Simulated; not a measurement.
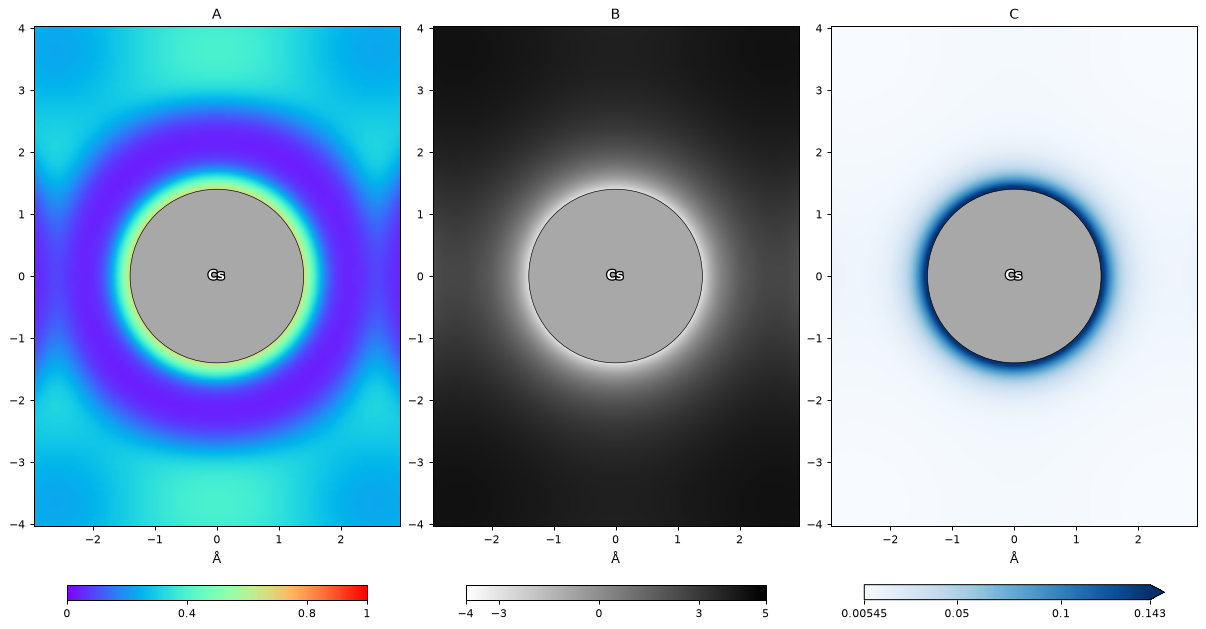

Cs: 3 fields on the (110) plane of the conventional cell, with unlabelled colour scales. Grey discs cover the atomic cores.

Space group Pm-3m; a structure generated by program, which may or may not match a known phase; changed on purpose from its base cell (volume × 1.10); computed without spin polarisation.

These are results of DFT PBE, scalar-relativistic, plane waves, PAW, not measurements.

> Match the panels to the quantities (electron localisation function, electrostatic potential energy of an electron and valence pseudo-density).

Panel A: electron localisation function. Panel B: electrostatic potential energy of an electron (low next to the atoms, rising into the space between them). Panel C: valence pseudo-density.

Cost: the PBE single point behind this took 14 s on one thread of Arm Neoverse N1, with a peak memory of 0.45 GiB. The host was shared, so the time is rough. The program was a development build.
